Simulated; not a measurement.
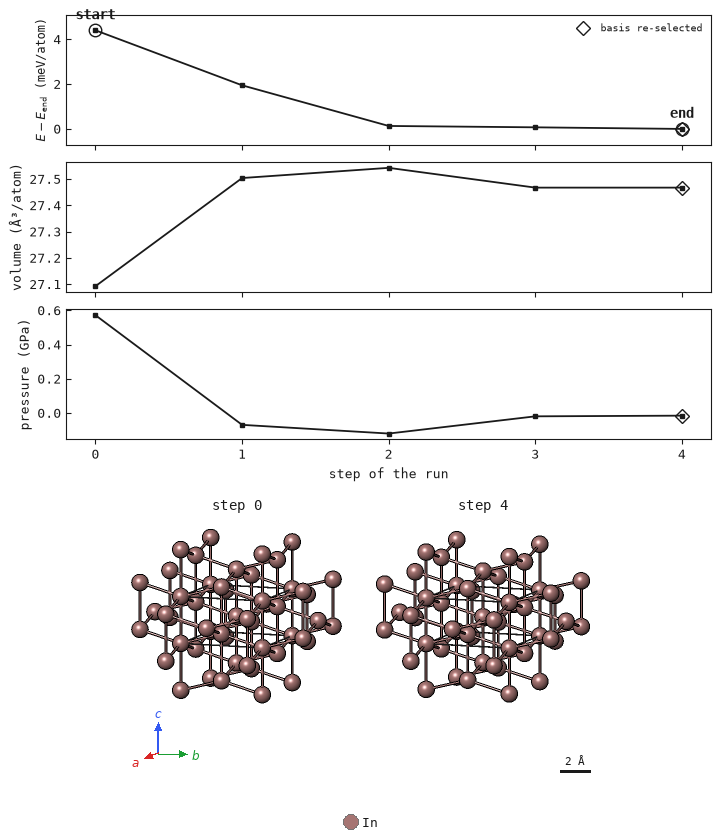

First and last geometry of a relaxation of crystalline In (built on the beta-tin_141 type), with the history of the run. Style: ball-and-stick. Shown: the conventional cell (2 times the calculation's cell), slightly off an axis. Lengths and directions refer to the drawn axes.

Case: beta-tin type (I4_1/amd, No. 141).

Theory: DFT r2SCAN, scalar-relativistic, plane waves, PAW. Set-up: plane-wave cutoff 500 eV; k-point mesh 20 × 20 × 20; occupations gaussian; smearing width 0.1 eV; no spin polarisation; cell and atoms relaxed; force threshold 0.01 eV/Å; at most 80 steps.

> Read the history and describe the run.

It converged. The atoms keep their places relative to the cell (all moves are under 0.005 Å). The volume changes by +1.4 %, with a = b 5.835 → 5.946 Å (+1.9 %), c 3.183 → 3.108 Å (−2.4 %). Near-neighbour distances that change, for instance: In–In 3.183 → 3.108 Å, In–In 3.024 → 3.073 Å. The space group stays I4_1/amd (No. 141). The energy falls by 4.4 meV per atom in 3 accepted moves (4 points after the start). All forces vanish by symmetry, so only the cell relaxes. The pressure goes from 0.57 to −0.02 GPa. The SCF was repeated once at an unchanged geometry on a basis and grid sized afresh for the cell, which shifted the energy by 0.1 meV per atom at most.

```tsv
step	E − E(0), meV/atom	pressure, GPa	volume, Å³/atom	note
0	0.00	0.57	27.093	
1	-2.45	-0.07	27.504	
2	-4.27	-0.12	27.543	
3	-4.33	-0.02	27.468	
4	-4.40	-0.02	27.468	same geometry, new basis
```

Time and hardware: the r2SCAN cell relaxation behind this (2 atoms in its input) needed 3.7 min (wall time) on one thread (processor not recorded). The program was a development build.
